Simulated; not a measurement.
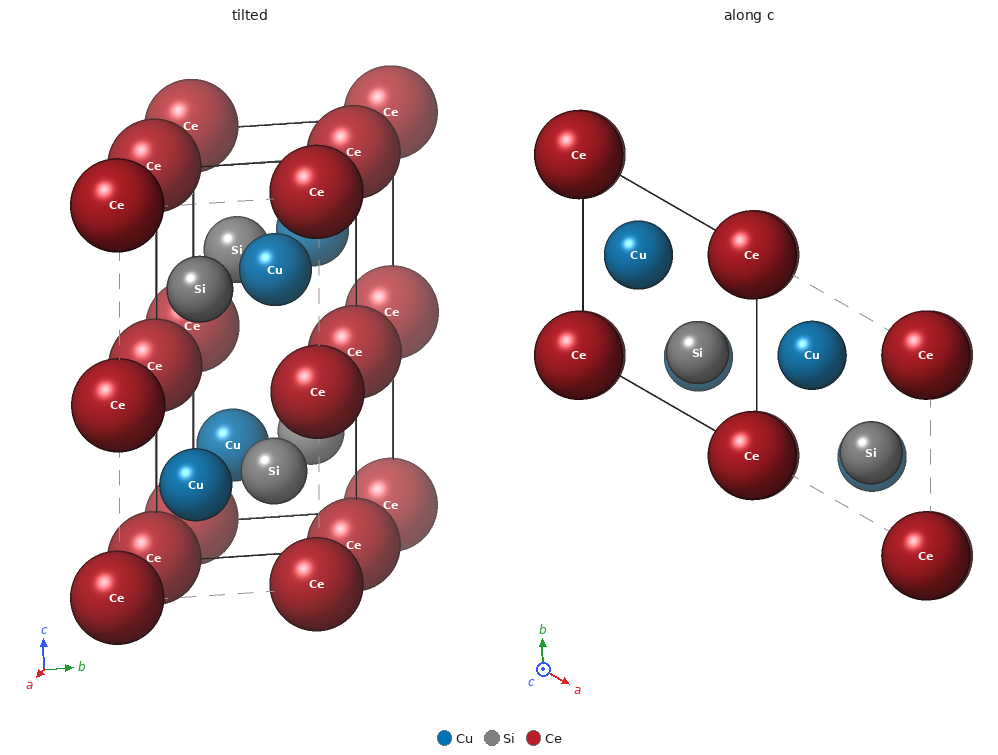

A spheres-only rendering, viewed slightly off an axis and along the c axis. The unit cell (solid box) is repeated to 2×1×1 cells.

Notes on the structure:

It has the composition CeCuSi. No point symmetry survives, so the space group is P1. It is a distorted form of a primitive hexagonal structure, space group P6_3/mmc (No. 194) within 0.25 Å: ZrBeSi type. Content of the cell: 2 Ce, 2 Cu, 2 Si (Z = 2). Each Cu is bonded to six Ce and three Si. Each Si has six Ce and three Cu. Ce is coordinated by six Cu and six Si.

The structure is a known structure type with the cell strained and the atoms shaken on purpose; no relaxation was done. It went into a calculation with the program.

Cost: the run behind this (6 atoms in its input) took 5.8 min of wall time on 2 threads (processor not recorded). The program was a development build.
